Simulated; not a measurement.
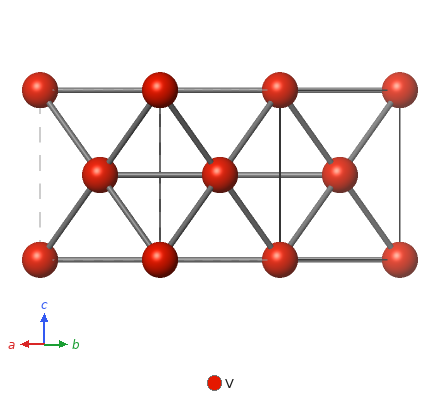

The structure, seen along [110]; the drawing may span several cells.

Given this structure, the input geometry of an electronic-structure calculation (not necessarily at equilibrium); the starting structure was generated, so it need not be a known form of this composition, written in its standard cell:

```yaml
crystal:
  lattice:
    - [3.80074, 0.00000, 0.00000]
    - [0.00000, 3.80074, 0.00000]
    - [0.00000, 0.00000, 3.80074]
  atoms:
    - { symbol: V, position: [0.00000, 0.00000, 0.00000] }
    - { symbol: V, position: [0.00000, 0.50000, 0.50000] }
    - { symbol: V, position: [0.50000, 0.00000, 0.50000] }
    - { symbol: V, position: [0.50000, 0.50000, 0.00000] }
```

### Predict the [110] zone-axis pattern (200 kV, kinematic, B = 1 Å²).

The spots form a centred rectangular net with both shortest vectors at d = 2.19 Å, 70.5° apart. They are -1 1 -1 and -1 1 1. The pattern has symmetry 2mm. The lattice centring (F) removes all reflections that break h + k = 2n, h + l = 2n.

Strongest reflections with d > 0.80 Å, one of each family (|F|² from tabulated Gaussian fits of the electron scattering factors, times a small damping for the curvature of the Ewald sphere):

| hkl | d (Å) | I (strongest = 100) |
| --- | --- | --- |
| 1 -1 1 | 2.194 | 100 |
| 0 0 2 | 1.900 | 72 |
| 2 -2 0 | 1.344 | 29 |
| 1 -1 3 | 1.146 | 18 |
| 2 -2 2 | 1.097 | 15 |
| 0 0 4 | 0.950 | 9 |

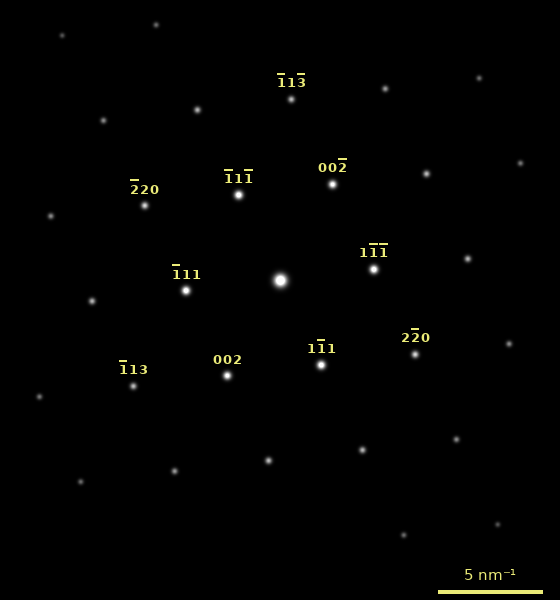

Calculated pattern, seen from the source side with [110] pointing towards the source.

The r2SCAN single point behind this took 22 s on 2 threads (processor not recorded). The program was a development build.
